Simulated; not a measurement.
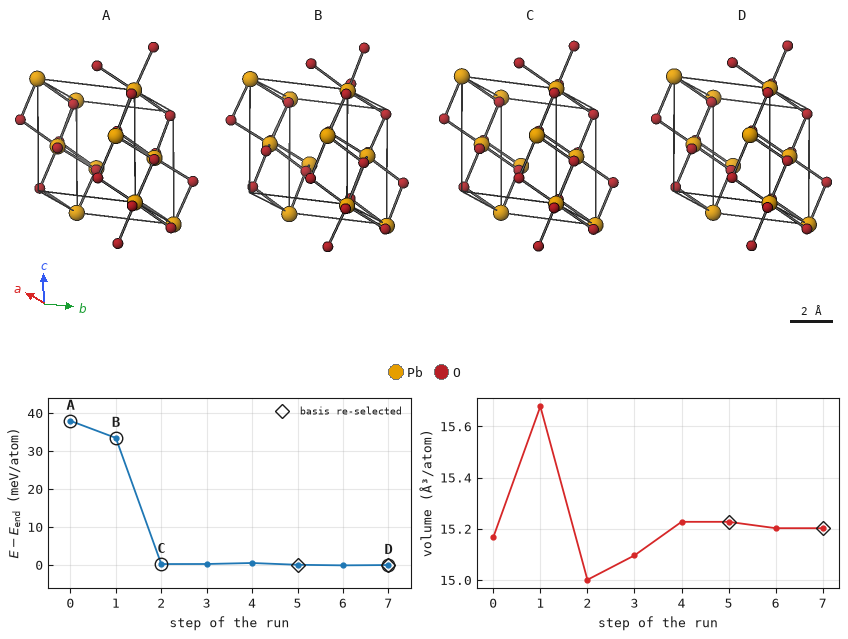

Frames of a relaxation of crystalline PbO2 (a generated structure, set up in P1) (coarse preliminary run), marked on the history of the run. A ball-and-stick model of the cell of the calculation, seen from a free direction.

Theory: DFT PBE, scalar-relativistic, plane waves, PAW.

Input file:
```yaml
crystal:
  lattice:
    - [-1.7076690059, 2.9972714706, 0.0350800298]
    - [-0.0328383595, -1.9647588058, 4.5167454782]
    - [5.0298661534, 2.9434965674, -0.0397170976]
  atoms:
    - { symbol: Pb, position: [-0.0148419778, -0.0095705306, 0.0007094443] }
    - { symbol: Pb, position: [0.4812861498, -0.0045923077, 0.4974414429] }
    - { symbol: O, position: [0.3810130771, 0.7672106986, 0.1189429118] }
    - { symbol: O, position: [0.8809190367, 0.7703833534, 0.6329282049] }
    - { symbol: O, position: [0.1329688983, 0.2529336255, 0.3832629132] }
    - { symbol: O, position: [0.638654816, 0.2236351607, 0.8667150829] }
basis:
  ecutwfc: 420
kpoints:
  mp_grid: { grid: [6, 6, 4] }
hamiltonian:
  xc: pbe
scf:
  occupations: { method: gaussian, width: 0.2 }
  lower_state_search: "off"
output:
  forces: true
  stress: true
  eigenvalues: true
relax:
  adjacent_minimum: "off"
  f_tol: 0.025
  max_steps: 60
  cell: { stress_tol: 0.25 }
```

Run as
```bash
dft run input.yaml --threads 1 --pin off --max-ram 2048MiB --backend cpu --events-out ev --progress --plain --runs-dir out
```

Describe the path.

Answer. The atom that moves furthest relative to the cell is O6 (0.11 Å roughly along [−3 2 1]). By element the largest moves are O 0.11 Å, Pb 0.06 Å. Cell: a unchanged at 3.450 Å, b 4.926 → 4.854 Å (−1.5 %), c 5.828 → 5.973 Å (+2.5 %), α 102.3° → 101.9°, β 89.3° → 90.0°, γ 109.5° → 110.8°. Volume +0.2 %. Near-neighbour distances that change, for instance: Pb1–O6 2.372 → 2.245 Å, Pb2–O5 2.351 → 2.245 Å, Pb1–O4 2.160 → 2.244 Å, Pb1–O3 2.188 → 2.244 Å. Among the angles between lasting bonds that change: O5–Pb2–O6 92.6° → 100.4°, Pb1–O5–Pb2 92.7° → 100.4°, O3–Pb1–O5 85.2° → 79.6°. The space group (tolerance 0.01 Å) goes from P1 (No. 1) to R-3m (No. 166). The energy falls by 38.0 meV per atom in 5 accepted moves (7 points after the start). Largest force component: 0.84 eV/Å at the start, 0.00034 eV/Å at the end. The pressure goes from 2.34 to −0.01 GPa. At 2 points the geometry stayed and the basis and grid were re-selected for the new cell (energy shift of 0.5 meV per atom at most each time). Cost: 3 min on 1 thread of Arm Neoverse V2 (shared host), peak memory 0.43 GiB. Energy changes below include the shifts from bases selected anew. From step 0 to 1: O5 moves most (0.19 Å), volume +3.4 %, energy −4.5 meV per atom. From step 1 to 2: O5 moves most (0.10 Å), volume −4.3 %, energy −33.2 meV per atom. From step 2 to 7: volume +1.3 %, energy −0.3 meV per atom.

```csv
step,"E − E(0), meV/atom","largest force component, eV/Å","pressure, GPa","volume, Å³/atom",note
0,0.00,0.8432,2.34,15.167,
1,-4.49,1.3738,-0.75,15.678,
2,-37.72,0.0462,0.31,15.001,
3,-37.71,0.0264,0.08,15.097,
4,-37.44,0.0080,0.09,15.228,
5,-37.92,0.0082,0.12,15.228,"same geometry, new basis"
6,-38.06,0.0004,0.00,15.203,
7,-37.98,0.0003,-0.01,15.203,"same geometry, new basis"
```
